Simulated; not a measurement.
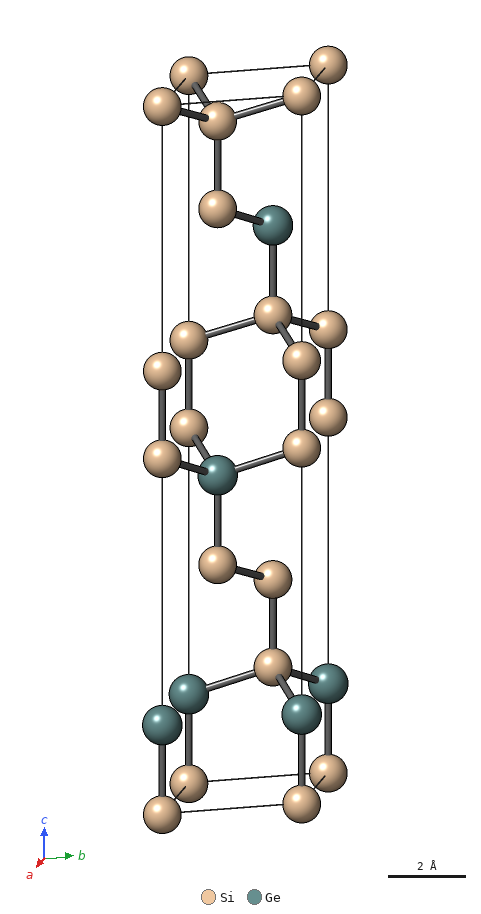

The image is a ball-and-stick drawing of a crystal, viewed slightly off an axis. The edges of the conventional unit cell are marked.

Si3Ge, space group R3m (No. 160), a = 3.89 Å, b = 3.89 Å, c = 19.02 Å, α = 90.00°, β = 90.00°, γ = 120.00°.

Setup: G0W0 on PBE, plane waves, PAW; E_cut = 420 eV, k-points about 0.32 Å⁻¹ apart, no spin polarisation.

Is it conducting or gapped at this level?

Answer. A semiconductor with a GW gap of 0.97 eV on the k-mesh; by the Kohn–Sham levels that the GW step starts from, with a gap of 0.59 eV, indirect; the smallest direct gap is 1.13 eV.

The cell started as a structure type filled with these elements by a generator (whether the compound takes this form wasn't checked). Earlier steps of the study may have refined or changed the cell and positions. The program was used for an electronic-structure calculation on it.

Run time: the run behind this (4 atoms in its input) took 57 s of wall time on one NVIDIA H100 GPU, with 2 threads of AMD EPYC 7R13 (Zen 3). The host was shared, so the time is rough. The program was a development build.
